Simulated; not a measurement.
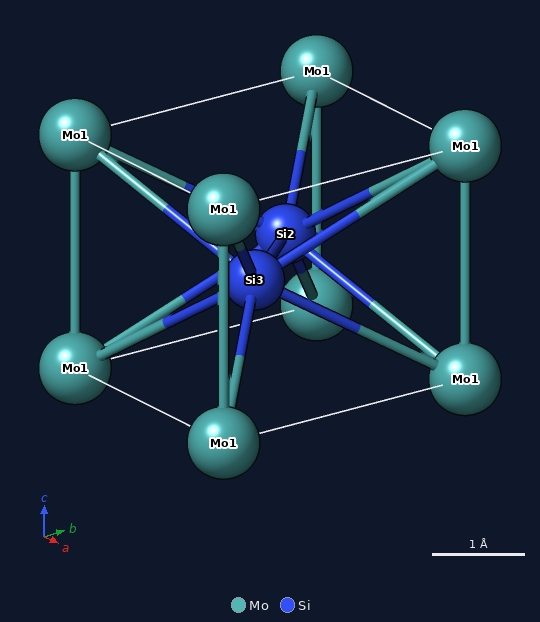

**Figure 1.** The structure (ball-and-stick view of the cell of the calculation, seen slightly off an axis; atoms are numbered from 1 in the order of the input).

**Mending a single-point calculation on MoSi₂**

System: MoSi₂ (P6/mmm, 3 atoms in the cell).
Method of run 1: DFT, PBE, plane waves, norm-conserving potentials, no spin polarisation.

Some settings of this run were made unusual or wrong on purpose. Text and figures count atoms from 1; the logs count them from 0 in places.

**Input, run 1**
```yaml
crystal:
  lattice:
    - [4.308793949, 0.0, 0.0]
    - [-2.1543969745, 3.7315250194, 0.0]
    - [0.0, 0.0, 2.6091989549]
  atoms:
    - { symbol: Mo, position: [0.0, 0.0, 0.0] }
    - { symbol: Si, position: [0.3333333333, 0.6666666667, 0.5] }
    - { symbol: Si, position: [0.6666666667, 0.3333333333, 0.5] }
kpoints:
  mp_grid: { grid: [1, 1, 1] }
scf:
  occupations: { method: fermi_dirac, width: 0.08 }
  max_iter: 60
hamiltonian:
  xc: pbe
  pseudopotentials: { kind: nc }
output:
  forces: true
  stress: true
  eigenvalues: true
```

Launched with:
```bash
dft run input.yaml --threads 1 --pin off --max-ram 3072MiB --backend cpu --events-out ev --progress --plain --runs-dir out
```

Hardware: 1 thread of Arm Neoverse V2, 24 GiB of memory available, shared host.

**Output, shortened to warnings, some set-up lines, iterations and results (run 1)**
```
Basis set: ecut = 1088.45545 eV, 3441 PW (Γ), exchange–correlation on 96×96×60 points (8 copies of the dense FFT grid, shifted against one another)
Symmetry: 24 space group operations
k-points: 1
Initial density: superposition of atomic densities (chi_scale 0.1, normalization cell, long waves kept (reshape's long-wave potential 0.00 eV rms))
[...]
SCF iter   1: F=—  HF=-2149.129021 eV  |F-HF|=—  |Δ(HF+E_count)|=         —  Δρ=1.69e-1  dr2=1.57e1  ethr=3.10e-3  ⟨swp⟩=5.0  Hψ=78  notcnv=0
SCF iter   2: F=—  HF=-2149.706560 eV  |F-HF|=—  |Δ(HF+E_count)|=   5.78e-1  Δρ=3.16e-1  dr2=7.57e1  ethr=3.10e-3  ⟨swp⟩=4.0  Hψ=50  notcnv=0  recentre
SCF iter   3: F=—  HF=-2146.468260 eV  |F-HF|=—  |Δ(HF+E_count)|=    3.24e0  Δρ=1.23e-1  dr2=7.62e0  ethr=3.10e-3  ⟨swp⟩=4.0  Hψ=42  notcnv=0
SCF iter   4: F=—  HF=-2144.725149 eV  |F-HF|=—  |Δ(HF+E_count)|=    1.74e0  Δρ=7.39e-2  dr2=1.85e0  ethr=3.10e-3  ⟨swp⟩=3.0  Hψ=49  notcnv=0
SCF iter   5: F=—  HF=-2144.545209 eV  |F-HF|=—  |Δ(HF+E_count)|=   1.80e-1  Δρ=1.01e-1  dr2=6.70e0  ethr=3.10e-3  ⟨swp⟩=3.0  Hψ=41  notcnv=0  recentre
SCF iter   6: F=—  HF=-2144.267496 eV  |F-HF|=—  |Δ(HF+E_count)|=   2.78e-1  Δρ=6.17e-3  dr2=1.25e-2  ethr=3.10e-3  ⟨swp⟩=2.0  Hψ=25  notcnv=0
SCF iter   7: F=—  HF=-2144.266157 eV  |F-HF|=—  |Δ(HF+E_count)|=   1.34e-3  Δρ=1.02e-3  dr2=4.82e-4  ethr=5.66e-5  ⟨swp⟩=3.0  Hψ=23  notcnv=0
SCF iter   8: F=—  HF=-2144.266279 eV  |F-HF|=—  |Δ(HF+E_count)|=   1.22e-4  Δρ=1.63e-3  dr2=1.47e-3  ethr=2.19e-6  ⟨swp⟩=1.0  Hψ=15  notcnv=0
SCF iter   9: F=—  HF=-2144.266084 eV  |F-HF|=—  |Δ(HF+E_count)|=   1.95e-4  Δρ=5.89e-4  dr2=1.86e-4  ethr=2.19e-6  ⟨swp⟩=1.0  Hψ=15  notcnv=0
SCF iter  10: F=—  HF=-2144.266056 eV  |F-HF|=—  |Δ(HF+E_count)|=   2.81e-5  Δρ=7.52e-5  dr2=2.80e-6  ethr=8.43e-7  ⟨swp⟩=1.0  Hψ=15  notcnv=0
SCF iter  11: F=—  HF=-2144.266035 eV  |F-HF|=—  |Δ(HF+E_count)|=   2.16e-5  Δρ=1.81e-5  dr2=3.51e-8  ethr=4.55e-10  ⟨swp⟩=4.0  Hψ=76  notcnv=0
SCF iter  12: F=-2144.266035 eV  HF=-2144.266035 eV  |F-HF|=2.32e-8  |Δ(HF+E_count)|=  5.91e-11  Δρ=8.31e-6  dr2=2.73e-8  ethr=1.60e-10  ⟨swp⟩=2.0  Hψ=56  notcnv=0
SCF 1 converged in 12 iterations: F = -2144.266035 eV  dr2 = 2.73e-8
SCF converged after 12 iterations
Free energy (F): -2144.266035 eV
Harris-Foulkes:  -2144.266035 eV  (|F-HF|=2.32e-8)
Internal energy: -2144.207133 eV  (E = F + TS)
E sigma→0 (E₀):  -2144.236584 eV
Entropy (-TS):   -0.058902 eV (-19.634 meV/atom)
Fermi energy:    15.134645 eV
--- Per-component energies (eV) ---
  E_band       = -84.823081
  E_kinetic    = 675.530923
  E_local      = -1482.103083  (includes V_loc(G=0)·N_el)
  E_nonlocal   = 281.260879
  E_hartree    = 410.745512
  E_xc         = -366.262891
  E_vxc        = -381.008552  (∫ρ·V_xc dr)
  E_ewald      = -1663.378473
  E_smearing   = -0.058902  (= −TS)
  E_closure    = 0.000000  (closes the sum)
  Σ components = -2144.266035   (vs F -2144.266035, Δ=0.00e0)
--- Forces (eV/Å), atoms counted from 1 ---
  atom   1  Mo     0.00000000     0.00000000     0.00000000
  atom   2  Si    -0.00000000     0.00000000     0.00000000
  atom   3  Si     0.00000000    -0.00000000     0.00000000
  max |Σ_I F_I| component: 6.89e-26 eV/Å
--- Stress (GPa, compression-positive) ---
      106.582676       0.000000       0.000000
        0.000000     106.582676       0.000000
        0.000000       0.000000    -201.964023
  P = ⅓ Tr σ = 3.7338 GPa (37.338 kbar)
```

What should be changed in this input?

Answer. The input was spoiled on purpose: one k-point for a small cell (`kpoints.mp_grid.grid`). One point cannot sample the zone of a small cell. The run converged all the same; its numbers are those of the faulty input and shouldn't be used.

A run of the same system that converges differs from this input as follows (lines with − go, lines with + come):
```diff
-  mp_grid: { grid: [1, 1, 1] }
+  mp_grid: { grid: [9, 9, 7] }
-  max_iter: 60
```

**Output, shortened to warnings, some set-up lines, iterations and results (run 2)**
```
Basis set: ecut = 1088.45545 eV, 3441 PW (Γ), exchange–correlation on 96×96×60 points (8 copies of the dense FFT grid, shifted against one another)
Symmetry: 24 space group operations
k-points: 48 of 567
Initial density: superposition of atomic densities (chi_scale 0.1, normalization cell, long waves kept (reshape's long-wave potential 0.00 eV rms))
[...]
SCF iter   1: F=—  HF=-2143.029651 eV  |F-HF|=—  |Δ(HF+E_count)|=         —  Δρ=9.93e-2  dr2=7.11e0  ethr=3.10e-3  ⟨swp⟩=6.0  Hψ=4324  notcnv=0
SCF iter   2: F=—  HF=-2141.674436 eV  |F-HF|=—  |Δ(HF+E_count)|=    1.36e0  Δρ=2.64e-2  dr2=1.76e-1  ethr=3.10e-3  ⟨swp⟩=3.0  Hψ=1960  notcnv=0
SCF iter   3: F=—  HF=-2141.646648 eV  |F-HF|=—  |Δ(HF+E_count)|=   2.78e-2  Δρ=1.28e-2  dr2=7.32e-2  ethr=7.99e-4  ⟨swp⟩=2.1  Hψ=1107  notcnv=0
SCF iter   4: F=—  HF=-2141.635032 eV  |F-HF|=—  |Δ(HF+E_count)|=   1.16e-2  Δρ=2.46e-3  dr2=1.10e-3  ethr=3.33e-4  ⟨swp⟩=2.1  Hψ=1016  notcnv=0
SCF iter   5: F=—  HF=-2141.635006 eV  |F-HF|=—  |Δ(HF+E_count)|=   2.65e-5  Δρ=3.45e-4  dr2=1.50e-5  ethr=4.99e-6  ⟨swp⟩=2.6  Hψ=1268  notcnv=0
SCF iter   6: F=—  HF=-2141.635010 eV  |F-HF|=—  |Δ(HF+E_count)|=   3.90e-6  Δρ=8.61e-5  dr2=5.86e-7  ethr=6.82e-8  ⟨swp⟩=2.5  Hψ=1188  notcnv=0
SCF iter   7: F=-2141.635010 eV  HF=-2141.635010 eV  |F-HF|=1.37e-9  |Δ(HF+E_count)|=   2.28e-7  Δρ=5.14e-6  dr2=2.33e-9  ethr=4.55e-10  ⟨swp⟩=7.0  Hψ=4039  notcnv=0
SCF 1 converged in 7 iterations: F = -2141.635010 eV  dr2 = 2.33e-9
SCF converged after 7 iterations
Free energy (F): -2141.635010 eV
Harris-Foulkes:  -2141.635010 eV  (|F-HF|=1.37e-9)
Internal energy: -2141.604541 eV  (E = F + TS)
E sigma→0 (E₀):  -2141.619775 eV
Entropy (-TS):   -0.030469 eV (-10.156 meV/atom)
Fermi energy:    15.709079 eV
--- Per-component energies (eV) ---
  E_band       = -57.062938
  E_kinetic    = 698.116357
  E_local      = -1518.900967  (includes V_loc(G=0)·N_el)
  E_nonlocal   = 273.842578
  E_hartree    = 436.890833
  E_xc         = -368.174870
  E_vxc        = -383.903298  (∫ρ·V_xc dr)
  E_ewald      = -1663.378473
  E_smearing   = -0.030469  (= −TS)
  E_closure    = 0.000000  (closes the sum)
  Σ components = -2141.635010   (vs F -2141.635010, Δ=0.00e0)
--- Forces (eV/Å), atoms counted from 1 ---
  atom   1  Mo    -0.00000000     0.00000000     0.00000000
  atom   2  Si     0.00000000    -0.00000000     0.00000000
  atom   3  Si     0.00000000     0.00000000     0.00000000
  max |Σ_I F_I| component: 1.05e-30 eV/Å
--- Stress (GPa, compression-positive) ---
        0.034099       0.000000       0.000000
        0.000000       0.034099       0.000000
        0.000000       0.000000      -0.010840
  P = ⅓ Tr σ = 0.0191 GPa (0.191 kbar)
```

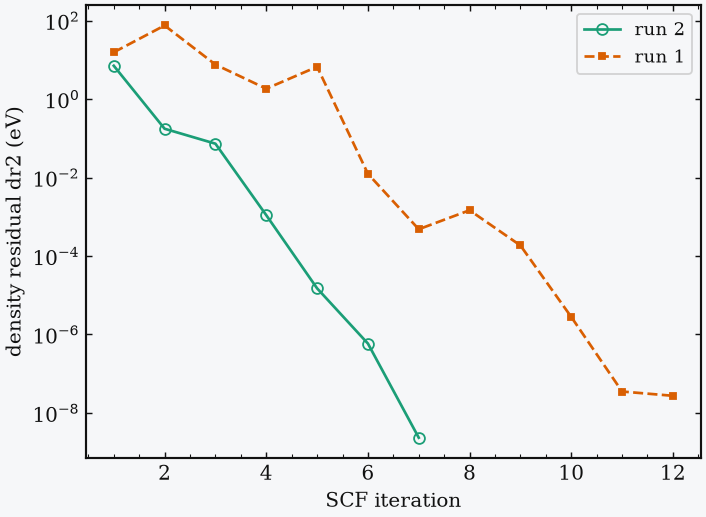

**Figure 2.** Convergence of the two runs: density residual dr2 against the SCF iteration. Run 2 takes 7 iterations in all, and run 1 takes 12.

**The two runs side by side**

| quantity | run 1 | run 2 |
| --- | --- | --- |
| outcome | converged | converged |
| free energy per atom (eV) | −714.7553 | −713.8783 |
| energy per atom, smearing taken to zero (eV) | −714.7455 | −713.8733 |
| pressure (GPa) | 3.73 | 0.02 |
| largest force (eV/Å) | 0.000 | 0.000 |
| SCF iterations | 12 | 7 |
| irreducible k-points | 1 | 48 |
| plane waves at Γ | 3441 | 3441 |
| wall time (shared host) | 0.59 s | 6.5 s |

The free energy of run 2 is 877.0 meV per atom higher, which comes mainly from the change of mesh; a solver setting shouldn't move a converged energy. The pressure goes from 3.73 to 0.02 GPa. The SCF takes 7 iterations against 12. The irreducible k-points go from 1 to 48.
